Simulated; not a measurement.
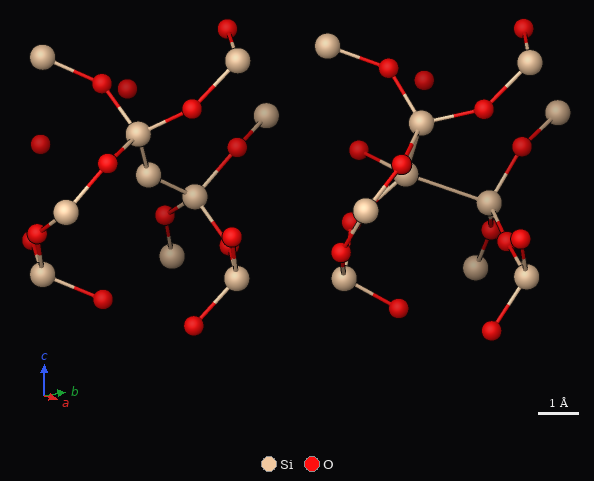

Two geometries of a defect cell of composition Si25O47 (cell charge +2), drawn at one scale. One is the start of a relaxation, the other its converged end. The picture is a ball-and-stick view of the atoms within 4.2 Å of the atom that moves most (axes of the cell of the calculation, reduced to other axes (origin shifted)), seen slightly off an axis. Lengths and directions refer to the drawn axes.

These are results of DFT, PBEsol, PAW, plane waves, not measurements. Set-up: plane-wave cutoff 420 eV; k-point mesh 1 × 1 × 1; mesh shifted by (0.25, 0.25, 0.25); no spin polarisation; atoms relaxed in a fixed cell; force threshold 0.03 eV/Å; at most 80 steps.

### Which one is relaxed?

The right one is the relaxed one. A Si atom moves most: 1.22 Å along [−2 −1 0]. Largest moves by element: Si 1.22 Å, O 0.99 Å. The cell stays as it was. Some distances before and after: O–Si 3.555 → 1.804 Å, O–Si 3.548 → 1.821 Å, Si–Si 1.600 → 2.367 Å, Si–Si 1.620 → 2.312 Å. New near contacts form, among them: O–Si (3.55 → 1.82 Å), O–Si (3.56 → 1.80 Å). Bond angles that change, for instance: Si–Si–Si 142.4° → 105.3°, Si–O–Si 139.1° → 175.9°, Si–O–Si 140.4° → 160.2°. Over 18 geometry steps the energy falls by 19.218 eV per cell of the calculation. The largest force component goes from 30 to 0.03 eV/Å. Cost: 20 s on 1 × NVIDIA GB300 Max-Q with 8 threads of Arm Neoverse-V2, peak memory 1.9 GiB.

Limits of the set-up: the cell is charged, on a uniform background, and energies carry no finite-size correction.
